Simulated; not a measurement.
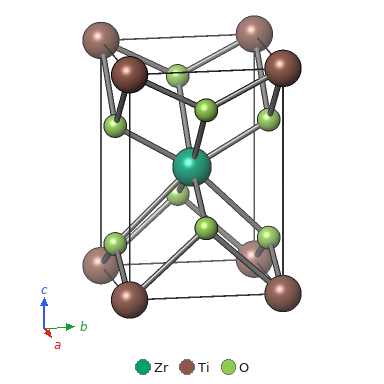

System: ZrTiO₄, space group P-4m2 (No. 115) (cell built by us, not taken from a database). The picture shows the conventional cell.

Input of the run:
```
crystal:
  lattice:
    - [3.4789691685, 0.0, 0.0]
    - [0.0, 3.4789691685, 0.0]
    - [0.0, 0.0, 5.1517180002]
  atoms:
    - { symbol: Zr, position: [0.5, 0.5, 0.5] }
    - { symbol: Ti, position: [0.0, 0.0, 0.0] }
    - { symbol: O, position: [0.5, 0.0, 0.6960391558] }
    - { symbol: O, position: [0.0, 0.5, 0.8279309689] }
    - { symbol: O, position: [0.0, 0.5, 0.3039608442] }
    - { symbol: O, position: [0.5, 0.0, 0.1720690311] }
kpoints:
  mp_grid: { grid: [6, 6, 4] }
hamiltonian:
  xc: pbesol
scf:
  occupations: { method: fixed }
phonons:
  method: dfpt
  dielectric: true
  qpoints: [[0, 0, 0]]
  rigid_motions: translations
```

Launched with:
```bash
dft run input.yaml --threads 4 --pin off --max-ram 6451MiB --backend cpu --events-out ev --progress --plain --runs-dir out
```

Calculation: perturbation theory at the zone centre of a relaxed insulator, optical modes (intensities summed over a level), dielectric tensors and Born charges, a negative frequency is imaginary, spin-unpolarised plane waves. Level: PBEsol.

periodic directions 3; potentials PAW; wave cutoff 420 eV; k mesh 6×6×4.

Describe the result: the infrared spectrum of the zone-centre phonons.

Two modes are imaginary, the softest at 147.3i cm⁻¹, so the structure is dynamically unstable. The strongest infrared line is at 399.6 cm⁻¹, followed by 373.0 (41 % of it), 417.8 (20 % of it) and 670.4 (8 % of it).

| frequency (cm⁻¹) | degeneracy | infrared ((debye/Å)²/amu) |
| --- | --- | --- |
| −147.3 | 2 | 57.5 |
| 123.3 | 2 | 0.27 |
| 299.2 | 1 | 2.87 |
| 347.9 | 1 | 0 |
| 373.0 | 1 | 41.4 |
| 399.6 | 2 | 102 |
| 417.8 | 2 | 20.5 |
| 611.4 | 1 | 0.075 |
| 627.1 | 1 | 0 |
| 670.4 | 2 | 8.37 |

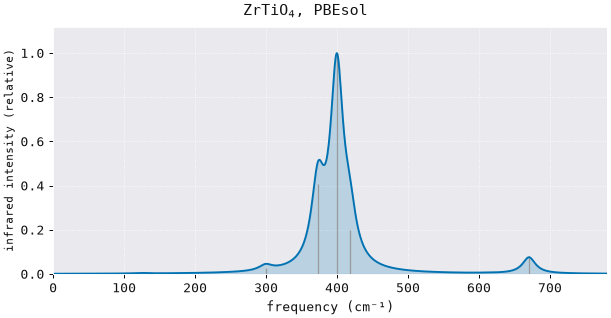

Lines are broadened by Lorentzians of 22 cm⁻¹ full width; the spectrum is scaled to its strongest line. These are zero-field (TO) frequencies; inactive modes don't show. Modes with imaginary frequency are left out of the spectrum.

Run time: the PBEsol phonon run behind this took 59 s of wall time on 4 threads of Arm Neoverse V2, with a peak memory of 0.96 GiB. The host was shared with other jobs. The program was a development build.
